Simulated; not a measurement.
Br

```
Br
1.0
     4.71008    0.00000    0.00000
     0.00000    4.71008    0.00000
     0.00000    0.00000    4.71008
Br
4
Cartesian
  0.0000 0.0000 0.0000
  2.3550 2.3550 0.0000
  2.3550 0.0000 2.3550
  0.0000 2.3550 2.3550
```

Space group Fm-3m; built by placing these elements on a known structure type; computed without spin polarisation.

The calculation used DFT, PAW plane waves, r2SCAN.

In a PAW calculation such maps are meaningful between the atoms, not at the nuclei.

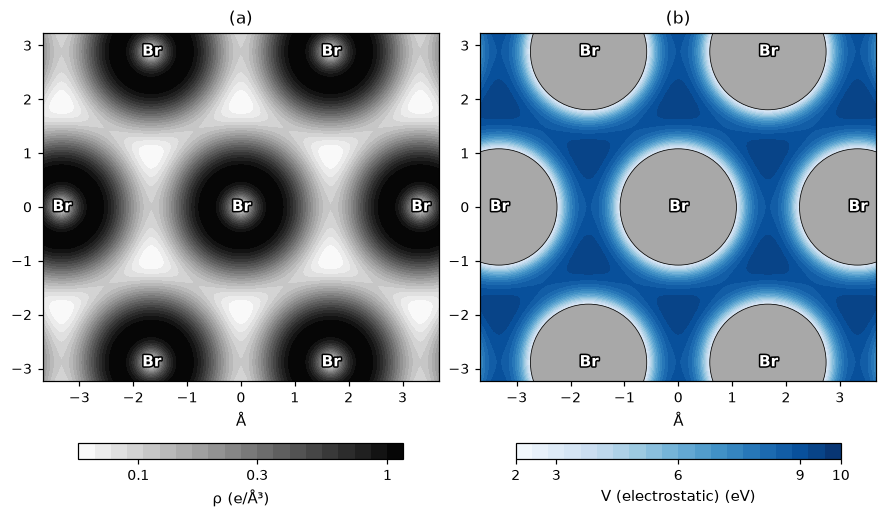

Figure 1. (a) valence electron density; (b) electrostatic potential (local pseudopotential plus Hartree) felt by an electron on the (111) plane of the conventional cell. Grey discs cover the atomic cores in the potential map.

Q: What does the map show?

A: Atoms in the plane: Br.
Br–Br (3.33 Å): ρ is about 0.1 e/Å³ halfway.
Between the atoms the lowest density in this plane is 0.06 e/Å³.
Outside the cores the potential energy rises away from the atoms and is highest about 1.9 Å from the nearest atoms; its zero is arbitrary.

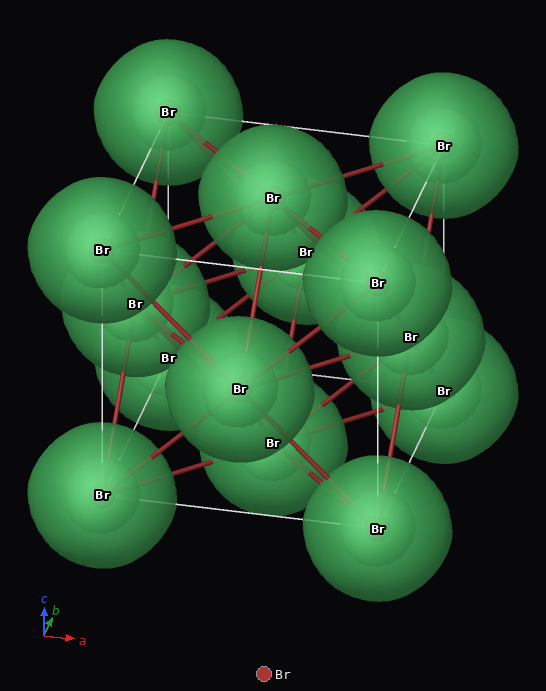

Figure 2. Isosurface of the ELF at 0.7 (green), seen at an oblique angle. Core shells and regions of very low density are left out. Sticks mark near contacts.

Q: Describe the localisation domains.

A: The surface consists of four regions wrapped around Br (the valence shell of each), counted in one cell of 4 atoms. Any copies at cell faces, edges or corners count once. Profiles from the grid: Br–Br (3.33 Å): the ELF is about 0.10 at the midpoint (no shared electron pair shows on this line).

Q: Metal or insulator at this level of theory?

A: It has no gap at the Fermi level in this calculation.

Cost: the run behind this took 17 s of wall time on 2 threads of Arm Neoverse N1, with a peak memory of 0.37 GiB. Launch command: `dft run input.yaml --threads 2 --pin off --max-ram 2560MiB --backend cpu --events-out ev --progress --plain --runs-dir out`. The host was shared with other jobs. The program was a development build.
